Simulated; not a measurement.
Co

```
CELL_PARAMETERS angstrom
3.41481 0.00000 0.00000
0.00000 3.41481 0.00000
0.00000 0.00000 3.41481
ATOMIC_POSITIONS crystal
Co 0.00000 0.00000 0.00000
Co 0.50000 0.50000 0.00000
Co 0.50000 0.00000 0.50000
Co 0.00000 0.50000 0.50000
```

Space group Fm-3m; set up as Co, fcc; a generated structure, not necessarily the stable one; computed without spin polarisation.

Theory: DFT, r2SCAN, plane waves (500 eV) with PAW, scalar-relativistic.

**What can the converged valence pseudo-density and electron localisation function tell about the bonding?**

Co–Co (2.41 Å): the density is about 0.38 e/Å³ at the midpoint; the ELF is about 0.30 at the midpoint; no shared electron pair shows on this line.

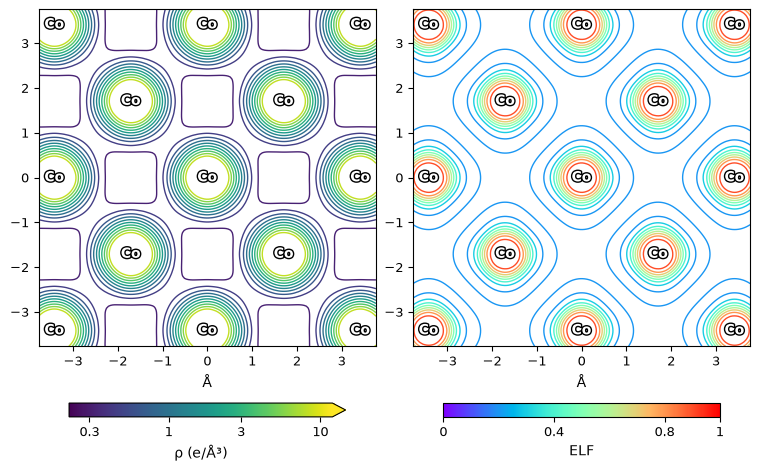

Computed valence pseudo-density and electron localisation function on the (100) plane of the conventional cell, in this order. 

Timing: the run behind this needed 0.5 s of wall time on 4 threads of Arm Neoverse V1, with a peak memory of 0.27 GiB. The host was shared with other jobs. The program was a development build.
